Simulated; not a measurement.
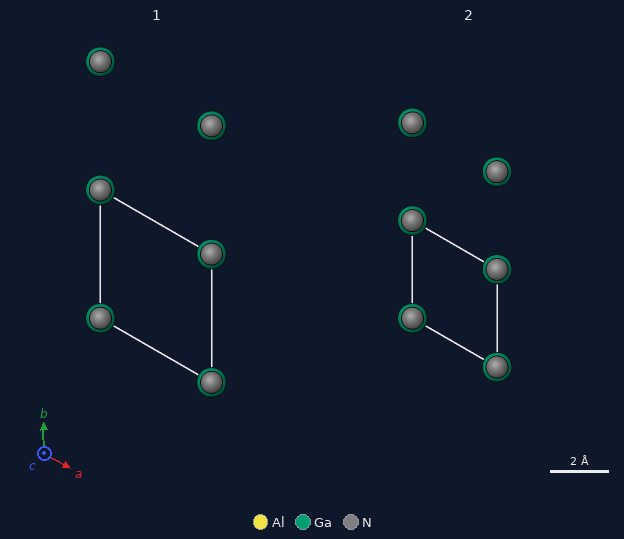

Two geometries of solid AlGaN2 (a generated structure, set up in P6/mmm) (coarse preliminary run), drawn at one scale. One is the start of a relaxation, the other its converged end. Style: ball-and-stick. Shown: the cell of the calculation, repeated 1 × 2 × 1 with one cell outlined, along the c axis.

Method: DFT PBE, scalar-relativistic, plane waves, PAW. (plane-wave cutoff 420 eV; k-point mesh 6 × 6 × 4; occupations gaussian; smearing width 0.1 eV; no spin polarisation; cell and atoms relaxed; force threshold 0.04 eV/Å; at most 70 steps)

Q: Which geometry has the lower energy?

A: Structure 1 is the relaxed one. After 13 accepted moves (16 points after the start) the energy has fallen by 2373 meV per atom. The largest force component goes from 15 to 0.0034 eV/Å. The pressure goes from 110.71 to 0.22 GPa. The SCF was repeated 3 times at an unchanged geometry on a basis and grid sized afresh for the cell, which shifted the energy by 66.3 meV per atom at most. The largest moves relative to the cell, 0.066 Å, are those of N atoms. Ga and Al stay in place. The volume changes by +104.1 %, with a = b 3.426 → 4.499 Å (+31.3 %), c 5.712 → 6.760 Å (+18.4 %). Near-neighbour distances that change, for instance: Ga–N 1.384 → 1.704 Å, Al–N 1.472 → 1.676 Å. The space group stays P6/mmm (No. 191). The run took 19 s on 1 thread of Intel(R) Xeon(R) 6975P-C (Granite Rapids), with other jobs on the host, peak memory 0.44 GiB.
